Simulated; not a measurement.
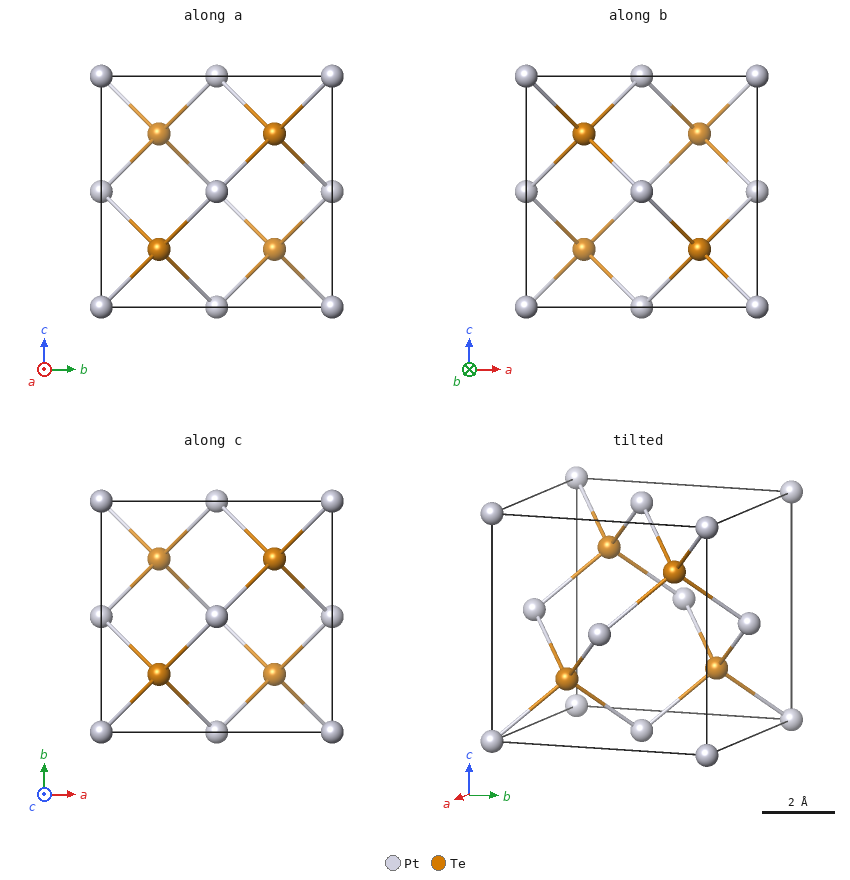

A ball-and-stick rendering, viewed along the a axis, along the b axis, along the c axis and slightly off an axis. One conventional unit cell is framed, with atoms on its boundary repeated.

Lattice parameters: a = 6.447 Å, b = 6.447 Å, c = 6.447 Å, α = 90.00°, β = 90.00°, γ = 90.00°.

**Express the structure as a table of Wyckoff sites.**

Space group F-43m (No. 216).
| atom | site | x | y | z |
| --- | --- | --- | --- | --- |
| Pt | 4a | 0.0000 | 0.0000 | 0.0000 |
| Te | 4d | 0.2500 | 0.2500 | 0.7500 |

Its origin is a structure type filled with these elements by a generator (whether the compound takes this form wasn't checked). Earlier steps of the study, as a rule a relaxation of our own, may have changed the cell and positions, so they can lie some per cent off the listed ones. It was run through an electronic-structure code as a DFT input.

At this level of theory the run's own cell isn't at rest (stretched, at -10 GPa), so its distances can differ from those at equilibrium, the more so the softer the solid.

The PBE single point behind this (2 atoms in its input) took 4 s of wall time on 2 threads of Arm Neoverse V1, with a peak memory of 0.36 GiB. The command was `dft run input.yaml --threads 2 --pin off --max-ram 2662MiB --backend cpu --events-out ev --progress --plain --runs-dir out`. The host was shared with other jobs. The program was a development build.
